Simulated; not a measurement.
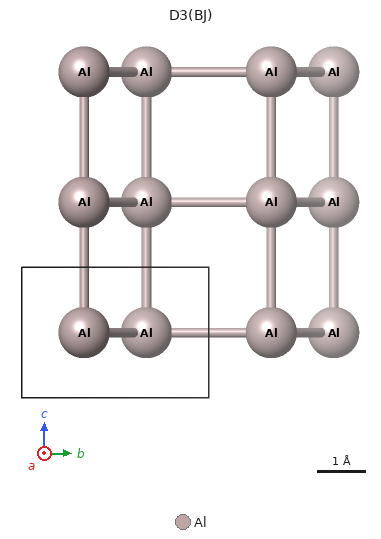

A crystal of Al (a generated structure, set up in P6/mmm), relaxed (cell and atoms) with several dispersion corrections. The picture shows the result with D3(BJ). A ball-and-stick model of the cell of the calculation, repeated 1 × 2 × 3 with one cell outlined, seen along the a axis.

Computed with an electronic-structure code: r2SCAN, built-in PAW. Set-up: plane-wave cutoff 500 eV; k-point mesh 7 × 7 × 10; occupations fermi-dirac; smearing width 0.05 eV; no spin polarisation; cell and atoms relaxed; force threshold 0.01 eV/Å.

```tsv
dispersion correction	volume (Å³/atom)	a (Å)	c (Å)
D3(BJ)-ATM	?	?	?
D3(BJ)	23.834	4.503	2.714
D4	23.939	4.510	2.718
rVV10	24.059	4.516	2.724
none	24.198	4.526	2.728
```

One row is withheld. What does the calculation give there?

Answer. With D3(BJ)-ATM the volume falls between D3(BJ) (23.834) and D4 (23.939). The calculation gives 23.885 Å³/atom (a = 4.506 Å, c = 2.716 Å). In order of volume: D3(BJ) < D3(BJ)-ATM < D4 < rVV10 < none; the spread is 1.5 %.

Whether another phase lies lower wasn't checked.

Run times: 5 timed runs behind this (inputs of 2 atoms) took 5.7 to 11 s of wall time each (median 7.1 s), on 2 threads of Arm Neoverse V2. For example: r2SCAN cell relaxation, 5.7 s; r2SCAN+D3(BJ) cell relaxation, 7.1 s; r2SCAN+D4 cell relaxation, 7.1 s. This isn't a like-for-like benchmark. The hosts were shared, and the program was a development build.
